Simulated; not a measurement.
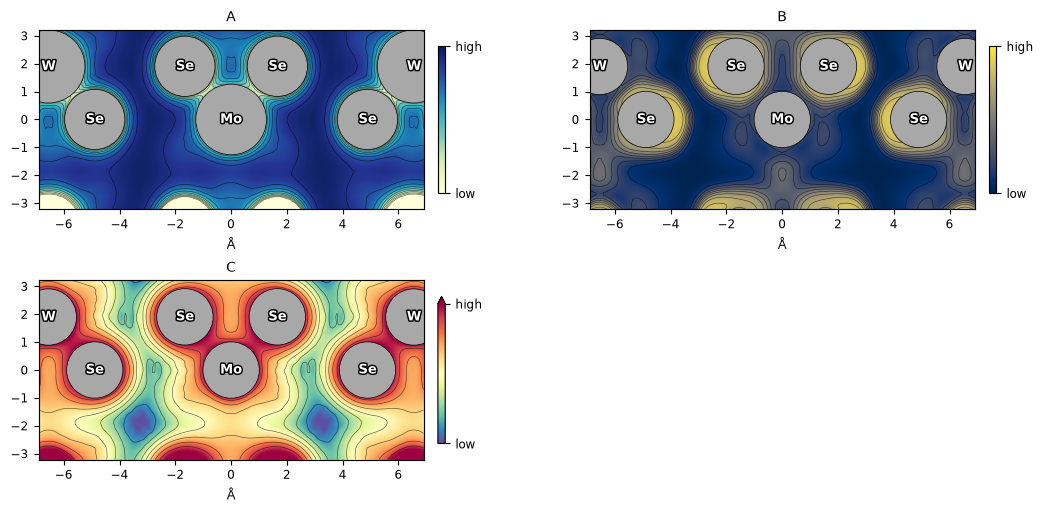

Mo₃WSe₈: 3 fields on the (100) plane of the conventional cell, with unlabelled colour scales. Grey discs cover the atomic cores.

Space group Pmm2; a cell that goes back to a database of computed crystals (as listed there, or changed since), not necessarily the ambient phase; started from the 2H bulk host prototype, which need not be the ambient phase; computed pressure about 3 GPa in this cell.

Computed with DFT, PBE with spin-orbit coupling, plane waves, PAW.

Which field does each panel show? The fields are: electron localisation function, electrostatic potential energy of an electron and valence pseudo-density.

Panel A: electrostatic potential energy of an electron (low next to the atoms, rising into the space between them). Panel B: electron localisation function. Panel C: valence pseudo-density. From the grid: W–Se (2.52 Å): the density is about 0.56 e/Å³ at the midpoint; the ELF is about 0.55 at the midpoint. Mo–Se (2.53 Å): ρ at the midpoint is about 0.53 e/Å³; the ELF is about 0.50 at the midpoint.

The run behind this (12 atoms in its input) took 10 s of wall time on one NVIDIA H100 GPU, with 2 threads of AMD EPYC 7R13 (Zen 3). The machine was shared, and the program was a development build.
